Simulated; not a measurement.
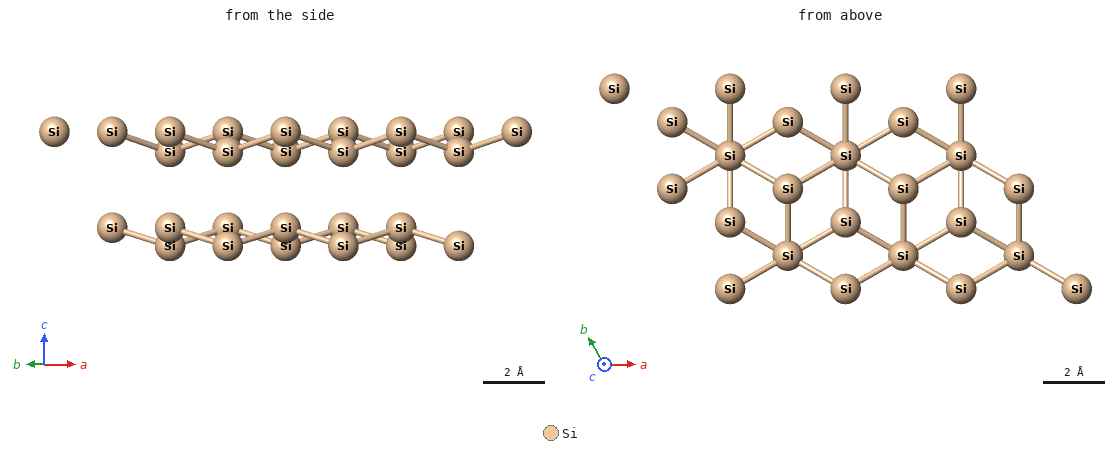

A ball-and-stick picture of a periodic sheet, seen from the side and from above. The surface normal points up in side views; the vacuum is left out. 3×2 cells are drawn in the plane, with atoms at the edges repeated.

The cell holds 4 Si.

> Read the thickness off the scale bar.

About 3.8 Å from the lowest to the highest atom.

> Name the atomic layers in order from the top face down.

Four planes: Si / Si / Si / Si.

> Give the coordination of the atoms.

The coordination shell of Si holds three Si in a trigonal pyramidal arrangement at about 2.3 Å. The contacts within bonding distance build Si layers parallel to the surface.

The model was built from a structure type filled with this element by a generator (whether the element takes this form wasn't checked). The atoms were relaxed in a fixed cell with the program, DFT PBE+D3(BJ), scalar-relativistic, plane waves, PAW.

Run time: the PBE+D3(BJ) relaxation behind this (4 atoms in its input) took 2.2 min of wall time on one thread (processor not recorded). The program was a development build.
